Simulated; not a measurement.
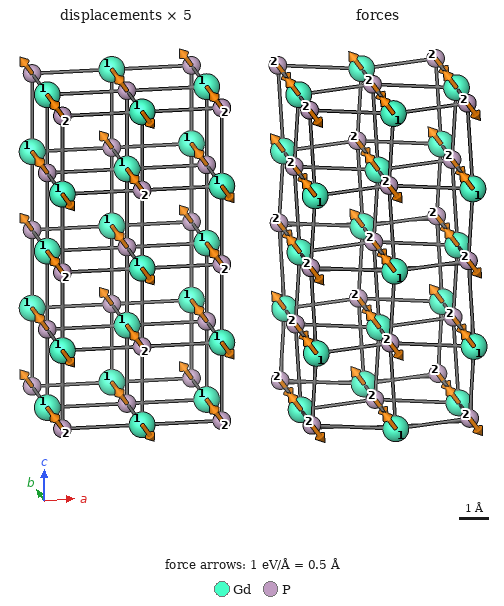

Left: a crystal of GdP (built on the rocksalt type), with orange arrows for the displacements applied to it (without the part that the change of the cell carries along). Right: the displaced structure with the computed forces. Besides, the cell is strained by +2.1 % along [1 −3 −3], −0.8 % roughly along [−1 2 −3], −1.5 % along [3 1 0] (volume −0.2 %). Style: ball-and-stick. Shown: the conventional cell (4 times the calculation's cell), repeated 1 × 1 × 2 with one cell outlined, slightly off an axis. Lengths and directions refer to the drawn axes.

All numbers below come from DFT PBE, scalar-relativistic, plane waves, PAW. (plane-wave cutoff 420 eV; k-point mesh 10 × 10 × 10; occupations gaussian; smearing width 0.05 eV; collinear spin)

**Where do the forces point?**

Atoms are displaced by 0.18 Å relative to the cell: Gd1 0.18 Å along [2 1 −3], P2 0.18 Å along [−2 −1 3]. No relaxation follows. The energy rises by 155 meV per atom. Pressure: 0.0 GPa before, 3.7 GPa after. The principal stresses (compression positive) are 8.3 GPa along [2 0 3], 3.7 GPa along [3 0 −2], −1.0 GPa along b. The largest forces, 1.8 eV/Å, act on Gd1 and P2; on Gd1 it points roughly along [−2 −1 3]. The forces point straight back along the displacements (cosine −0.99). The absolute magnetisation per cell goes from 7.14 to 7.12 μB (net moment 6.98 and 7.00 μB). The metal becomes gapped: the gap on the k-mesh opens to 0.31 eV. Near-neighbour distances before and after: Gd–P 2.866 → 2.601 to 3.172 Å. The space group (tolerance 0.01 Å) goes from Fm-3m (No. 225) to P1 (No. 1).

Time and hardware: of two timed runs behind this (PBE single point; inputs of 2 atoms), the shorter needed 3.2 s of wall time and the longer 54 s, on 2 threads of Intel Xeon Platinum 8488C (Sapphire Rapids). Launch command: `dft run input.yaml --threads 2 --pin off --max-ram 2662MiB --backend cpu --events-out ev --progress --plain --runs-dir out`. The hosts were shared with other jobs. The program was a development build.
